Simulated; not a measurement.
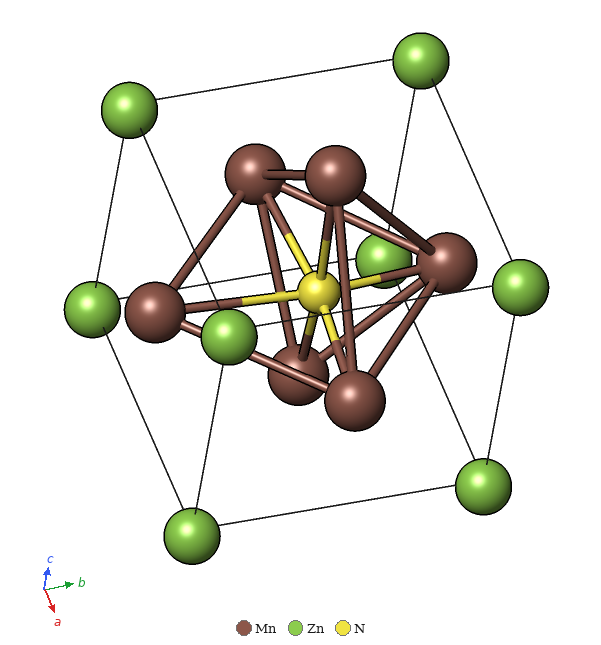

This ball-and-stick model is shown from a general direction. The wireframe shows the simulation cell.

```cif
data_structure
_symmetry_space_group_name_H-M 'P 1'
_symmetry_Int_Tables_number 1
_cell_length_a 3.7895
_cell_length_b 3.8174
_cell_length_c 3.7570
_cell_angle_alpha 89.662
_cell_angle_beta 90.354
_cell_angle_gamma 88.923
_cell_volume 54.34
loop_
_atom_site_label
_atom_site_type_symbol
_atom_site_fract_x
_atom_site_fract_y
_atom_site_fract_z
_atom_site_occupancy
Mn1 Mn 0.99186 0.49536 0.51538 1
Mn2 Mn 0.47162 0.99055 0.49213 1
Mn3 Mn 0.47541 0.53717 0.04696 1
Zn1 Zn 0.01481 0.99570 0.98587 1
N1 N 0.51857 0.53350 0.51287 1
```

Results below were computed with an electronic-structure code, DFT, PAW plane waves, PBE+U, spin-orbit; the settings were a cutoff energy of 420 eV, k-grid 5×5×5, Methfessel-Paxton smearing of 0.022 eV, U = 2.78 eV and J = 0.56 eV on Mn d, spinor wavefunctions.

### How large are the site moments, and how do they order?

In the lowest state found: non-collinear with a net moment (within this cell). Site moments: 3 Mn 2.8 μB. The net spin moment of the whole cell is 1.0 μB.

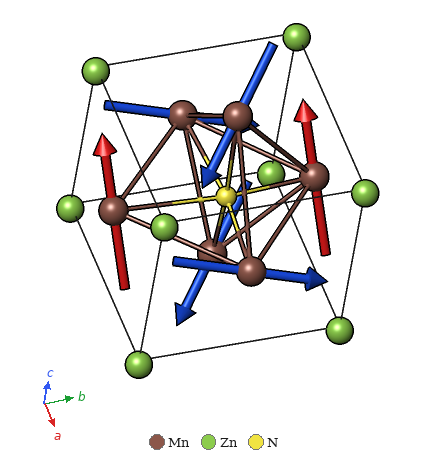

Arrows are the site magnetic moments above 0.25 μB (those induced on non-metal atoms are left out); longer means larger, in their computed directions (spin part only); red points roughly along the largest moment (counted as +), blue roughly against it and purple across it.

About the cell: it is a known structure type with the cell strained and the atoms shaken on purpose, and it is unrelaxed. An electronic-structure calculation with the program was run on it.

At this level of theory the cell isn't at rest (compressed, at 34 GPa and force components up to 4.4 eV/Å), so its distances can differ from those at equilibrium, the more so the softer the solid, and its magnetic state may change on relaxation.

The run behind this (5 atoms in its input) took 4 min on 2 threads (processor not recorded). The program was a development build.
